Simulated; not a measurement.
Input of the run:

```
crystal:
  lattice:
    - [3.4101185316, 0.0, 0.0]
    - [0.0, 3.4101185316, 0.0]
    - [0.0, 0.0, 9.7245633928]
  atoms:
    - { symbol: Al, position: [0.0, 0.0, 0.0] }
    - { symbol: "N", position: [0.0, 0.5, 0.0957454057] }
    - { symbol: In, position: [0.5, 0.5, 0.2315463315] }
    - { symbol: "N", position: [0.5, 0.0, 0.3658246165] }
    - { symbol: In, position: [0.0, 0.0, 0.5] }
    - { symbol: "N", position: [0.0, 0.5, 0.6341753835] }
    - { symbol: In, position: [0.5, 0.5, 0.7684536685] }
    - { symbol: "N", position: [0.5, 0.0, 0.9042545943] }
kpoints:
  mp_grid: { grid: [8, 8, 4] }
  band_path:
    path:
      - [[0.0, 0.0, 0.0], [-2.82607494503e-51, 0.5, 1.9684262473e-67], [0.5, 0.5, -1.646439364873e-33], [0.0, 0.0, 0.0], [-1.762419600392e-51, 1.83996225327e-84, 0.5], [-1.762419600392e-51, 0.5, 0.5], [0.5, 0.5, 0.5], [-1.762419600392e-51, 1.83996225327e-84, 0.5]]
      - [[-2.82607494503e-51, 0.5, 1.9684262473e-67], [-1.762419600392e-51, 0.5, 0.5]]
      - [[0.5, 0.5, -1.646439364873e-33], [0.5, 0.5, 0.5]]
    npoints: 10
hamiltonian:
  xc: pbe
scf:
  occupations: { method: fermi_dirac, width: 0.02 }
  n_extra_bands: 6
output:
  forces: true
  stress: true
  eigenvalues: true
```

Run as:
```bash
dft run input.yaml --threads 4 --pin off --max-ram 6451MiB --backend cpu --events-out ev --progress --plain --runs-dir out
```

What will the band structure look like? The path is Γ–X–M–Γ–Z–R–A–Z|X–R|M–A.

A semiconductor. The gap along this path is 0.25 eV and direct: both edges lie at Γ. Two bands meet at the valence-band top at Γ: it is doubly degenerate (spin aside). The direct gaps are 1.56 eV at Z and 0.25 eV at Γ.

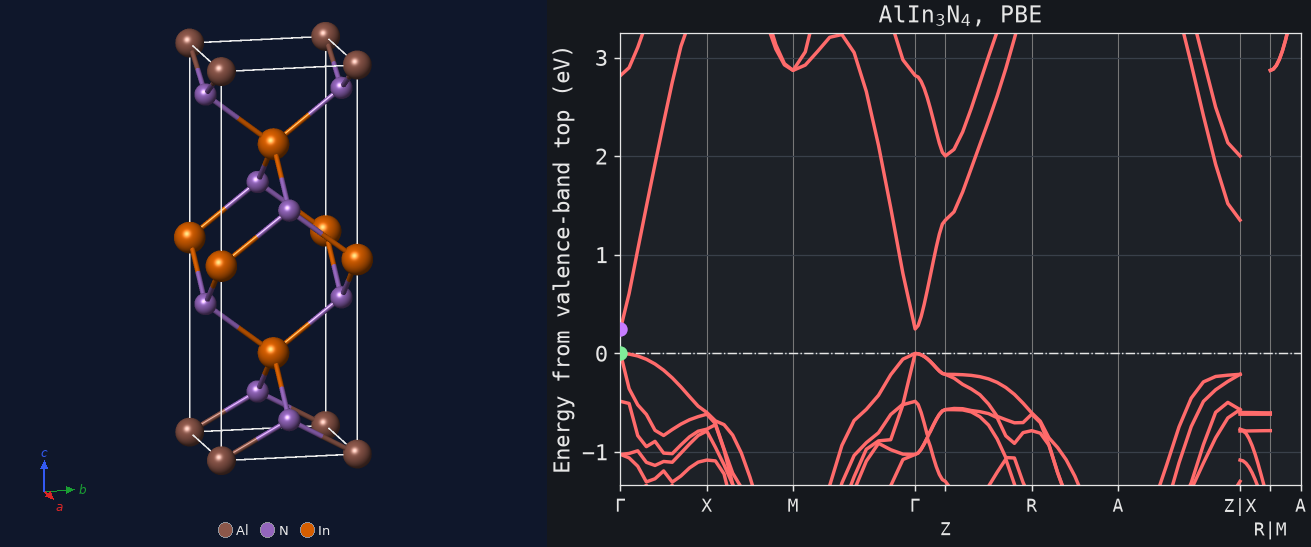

Band structure, beside the structure. Energies are counted from the top of the valence band.

Timing: the PBE band structure behind this (8 atoms in its input) took 4.5 s (wall time) on 4 threads of Intel Xeon 6975P-C (Granite Rapids), with a peak memory of 0.59 GiB. The host was shared, and the program was a development build.
